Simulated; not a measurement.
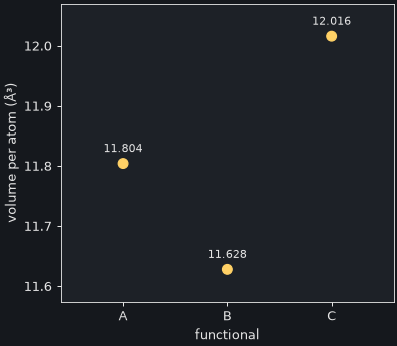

The plot gives the computed volume per atom by functional for ZrO₂. The labels are replaced by letters. In alphabetical order the cases are: PBE; PBEsol; r2SCAN.

How it was computed, with an electronic-structure code: relaxed lattice of one prototype by several density functionals, zero stress, symmetry kept, spin-unpolarised plane waves.

prototype monoclinic host; atoms in cell 12; periodic directions 3.

> Which letter stands for which functional?

A: r2SCAN (11.8 Å³); B: PBEsol (11.6 Å³); C: PBE (12.0 Å³).

Run times: 3 timed runs behind this (inputs of 12 atoms) needed 57 s to 2 min of wall time each, on one NVIDIA H100 GPU, with 2 threads of AMD EPYC 7R13 (Zen 3). The machines were shared with other jobs. The program was a development build.
